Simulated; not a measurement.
Fe (Fd-3m, No. 227): a calculation's starting geometry; the starting structure was generated, so it need not be a known form of this composition.

```
CELL_PARAMETERS angstrom
4.90539 0.00000 0.00000
0.00000 4.90539 0.00000
0.00000 0.00000 4.90539
ATOMIC_POSITIONS crystal
Fe 0.75000 0.75000 0.75000
Fe 0.00000 0.50000 0.00000
Fe 0.75000 0.25000 0.25000
Fe 0.00000 0.00000 0.50000
Fe 0.25000 0.75000 0.25000
Fe 0.50000 0.50000 0.50000
Fe 0.25000 0.25000 0.75000
Fe 0.50000 0.00000 0.00000
```

### What will a Z-contrast image along [111] show? Simulation: incoherent imaging, intensity Z^1.7 per atom, probe width 1.01 Å, thin sample. The probe carries 25 % of its weight in a tail 2.5 times as wide. The display is stretched by a gamma of 0.65; percentages refer to the linear signal. Shot noise was added.

The columns repeat on a hexagonal net with a repeat of 2.00 Å (plane group p6mm). All columns are alike (Fe). The shortest distance between visible columns is 2.00 Å in projection. Along the beam the structure repeats every 8.50 Å (by the cell; the image doesn't show it).

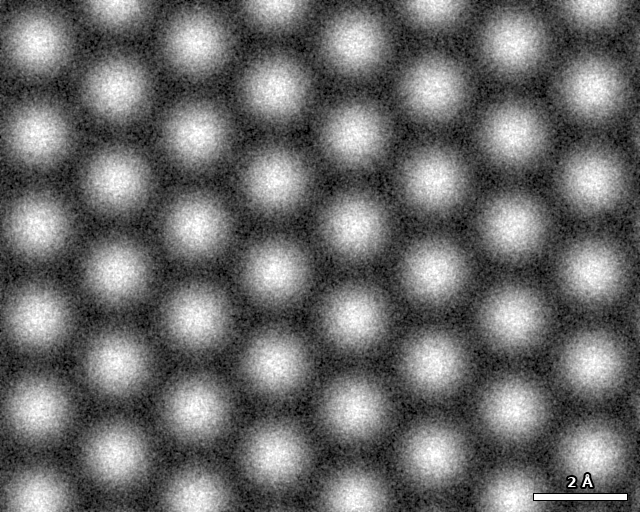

The simulated image.

Cost: the run behind this (2 atoms in its input) took 3.3 s of wall time on 2 threads of Arm Neoverse V1. The host was shared with other jobs. The program was a development build.
